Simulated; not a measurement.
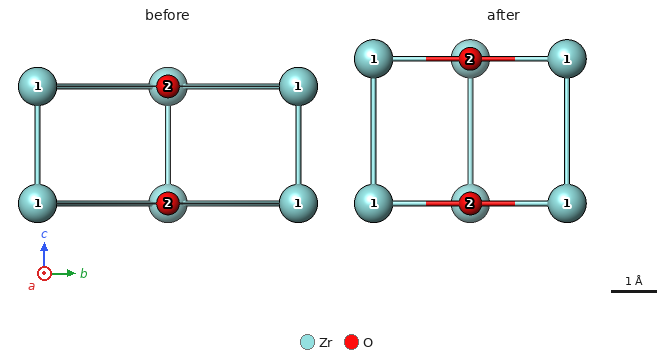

The structure of solid ZrO (a generated structure, set up in Cmmm) before (left) and after (right) a relaxation, at one scale.

The picture is a ball-and-stick view of the conventional cell (2 times the calculation's cell), seen along the a axis. Lengths and directions refer to the drawn axes.

The run lets cell and atoms move.

All numbers below come from Kohn-Sham DFT of a periodic cell, HSE06, built-in PAW.

The input:
```yaml
crystal:
  lattice:
    - [1.82663986, -2.91884927, 0.0]
    - [1.82663986, 2.91884927, 0.0]
    - [0.0, 0.0, 2.61993837]
  atoms:
    - { symbol: Zr, position: [0.0, 0.0, 0.0] }
    - { symbol: O, position: [0.5, 0.5, 0.0] }
hamiltonian:
  xc: hse06
  pseudopotentials: { kind: paw }
kpoints:
  mp_grid: { grid: [5, 5, 5] }
scf:
  occupations: { method: fermi_dirac, width: 0.05 }
output:
  forces: true
  stress: true
  eigenvalues: true
relax:
  f_tol: 0.01
  max_steps: 40
  cell: { stress_tol: 0.05 }
```

Q: What changed between the two?

A: The energy falls by 3.304 eV per cell of the calculation in 16 accepted moves (19 points after the start). All forces vanish by symmetry, so only the cell relaxes. Pressure: 59.89 GPa at the start and 0.01 GPa at the end. The SCF was repeated 3 times at an unchanged geometry on a basis and grid sized afresh for the cell, which shifted the energy by 0.144 eV per cell of the calculation at most. The atoms keep their places relative to the cell (all moves are under 0.005 Å). The volume changes by +8.7 %, with a 3.653 → 4.330 Å (+18.5 %), b 5.838 → 4.332 Å (−25.8 %), c 2.620 → 3.238 Å (+23.6 %). Among the contacts that change: Zr1–O2 2.919 → 2.166 Å, Zr1–Zr1 2.620 → 3.238 Å, Zr1–Zr1 (another image) 3.443 → 3.062 Å, Zr1–O2 (another image) 1.827 → 2.165 Å. New near contacts form, among them: Zr1–O2 (2.92 → 2.17 Å). The space group (tolerance 0.01 Å) goes from Cmmm (No. 65) to P4/mmm (No. 123). Cost: 5.5 min on 1 × NVIDIA H100 80GB HBM3 with 2 threads of AMD EPYC 7R13 Processor (Zen 3) (shared host), peak memory 2 GiB.

Limits of the set-up: the k-point mesh may be coarse for a cell with partly filled bands; without a dispersion correction the spacing of layers or molecules that only dispersion holds together is unreliable.
